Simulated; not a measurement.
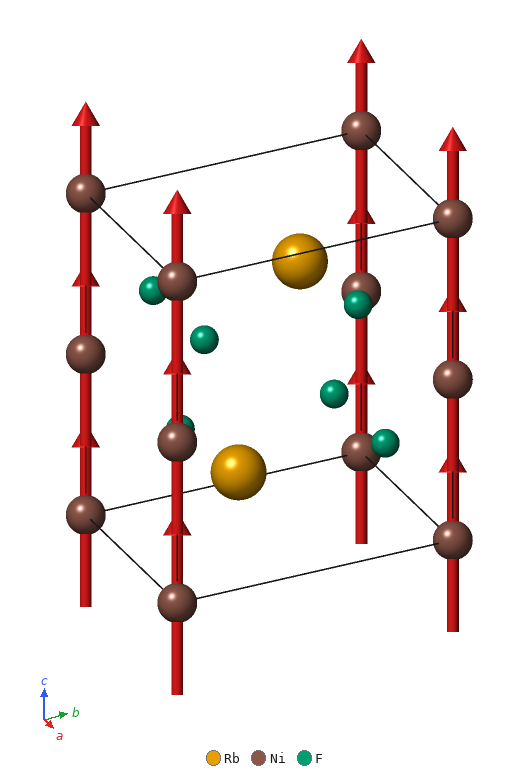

The figure gives a spheres-only picture of the atoms, viewed slightly off an axis. The edges of the simulation cell are marked. Arrows are the site magnetic moments above 0.25 μB (those induced on non-metal atoms are left out); longer means larger, and red and blue are up and down (without spin-orbit coupling the axis itself is arbitrary).

This is the state reached for RbNiF3. The numbers come from an electronic-structure code, DFT PBE, scalar-relativistic, plane waves, PAW, using plane-wave cutoff 420 eV, a 6×6×6 mesh of k-points, Gaussian smearing of 0.02 eV, collinear spins.

Question: How are the moments ordered?

Answer: Ferromagnetic (within this cell). Site moments: 2 Ni +1.6 μB. The net spin moment of the whole cell is 4.0 μB, including what lies between the atoms and on sites without an arrow.

Origin of the cell: a textbook structure type filled with these elements (whether it is the usual form wasn't checked). A relaxation with DFT PBE, scalar-relativistic, plane waves, PAW gave the geometry drawn.

Cost: the PBE cell relaxation behind this (10 atoms in its input) took 3.4 min (wall time) on one thread of Arm Neoverse V2, with a peak memory of 0.73 GiB. The host was shared, so the time is rough. The program was a development build.
